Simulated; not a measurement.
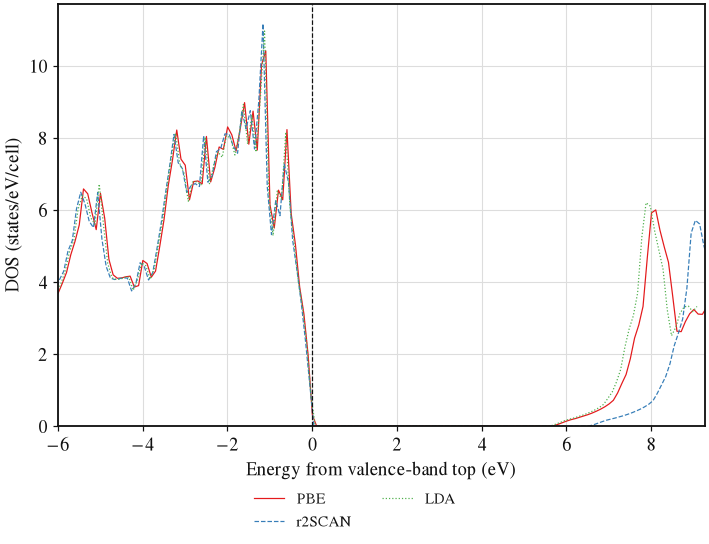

Total densities of states of SiO2, space group Pnma, 12 atoms in the cell, by three methods on the same cell. Each is counted from its own valence-band top.

### What changes from one method to the other?

PBE gives a gap of 5.62 eV, r2SCAN gives a gap of 6.49 eV and LDA gives a gap of 5.56 eV.

Settings. PBE: DFT PBE, scalar-relativistic, plane waves, PAW, no spin polarisation, 4×8×6 k mesh, 420 eV cutoff, Gaussian smearing of 0.02 eV. r2SCAN: DFT r2SCAN, scalar-relativistic, plane waves, PAW, no spin polarisation, 4×8×6 k mesh, 500 eV cutoff, Gaussian smearing of 0.02 eV. LDA: DFT LDA, scalar-relativistic, plane waves, PAW, no spin polarisation, 4×8×6 k mesh, 420 eV cutoff, Gaussian smearing of 0.02 eV.

The structure is an invented one, so it need not be a known or stable phase.

Wall-clock times with 12 atoms in the input: PBE single point, 1.8 min; LDA single point, 1.9 min; r2SCAN single point, 3.3 min. They ran on one thread of Arm Neoverse V1. Each time covers all that its run computed. The hosts were shared, and the program was a development build.
